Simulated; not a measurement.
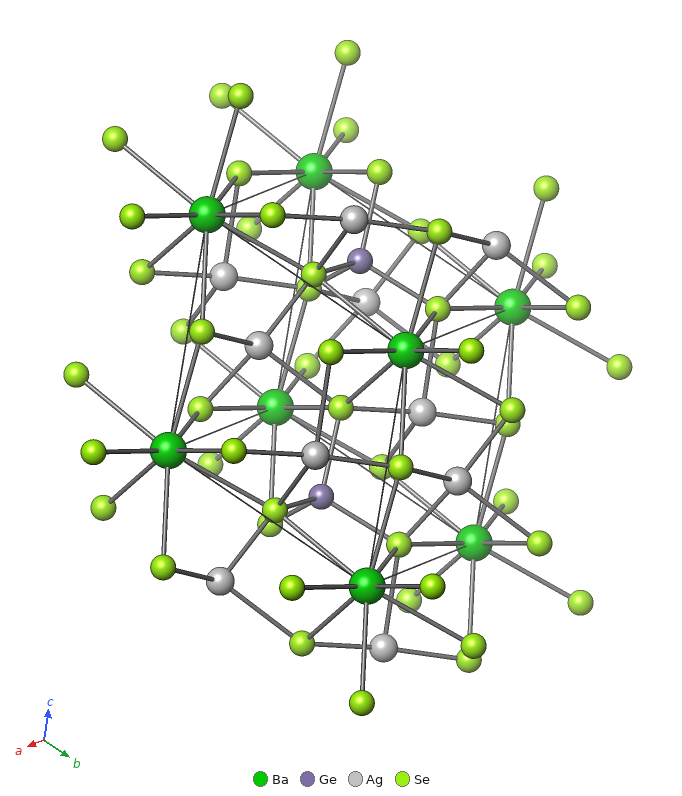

An orthographic ball-and-stick view of the structure, slightly off an axis. The box is the simulation cell; atoms on or close to its faces, edges and corners are drawn wherever they repeat. Bonded atoms from the next cells complete the picture.

```xyz
8
Lattice="-3.5021 3.6911 4.1036 3.5021 -3.6911 4.1036 3.5021 3.6911 -4.1036" Properties=species:S:1:pos:R:3 pbc="T T T"
Ba    0.0000    0.0000    0.0000
Ge    0.0000    0.0000    4.1036
Ag    0.0000    3.6911    1.5815
Ag    3.5021    0.0000    2.5222
Se    1.4369    1.4460    2.6918
Se    2.0652    2.2451   -1.4118
Se    1.4369   -1.4460    5.5155
Se    2.0652    5.1372    1.4118
```

Method: DFT, PAW plane waves, r2SCAN; 500 eV cutoff, a 5×5×5 k-point grid, Gaussian smearing of 0.04 eV, no spin polarisation.

Q: Predict the Bader charges.

A: Ba +1.49 e; Ag +0.29 e; Ge +0.91 e; Se -0.74 e.

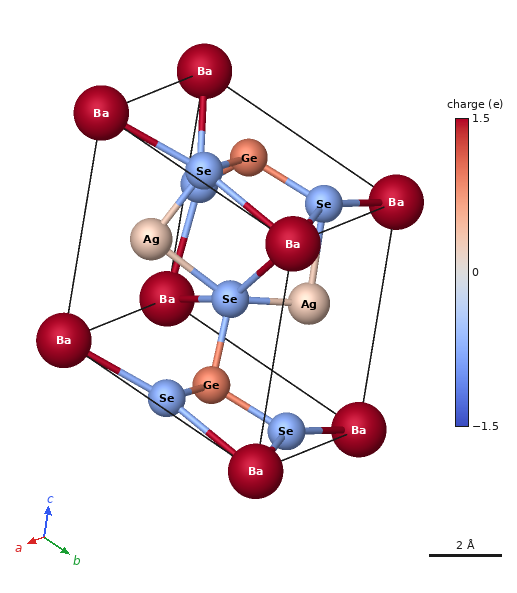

The atoms coloured by those charges.

Provenance: a generated cell, made by putting these elements into a known structure type (the compound may or may not exist in this form); not relaxed. The program was used for an electronic-structure calculation on it.

At this level of theory the cell isn't at rest (force components up to 0.8 eV/Å), so its distances can differ from those at equilibrium, the more so the softer the solid.

Timing: the run behind this (8 atoms in its input) took 5.3 min of wall time on one thread (processor not recorded). The program was a development build.
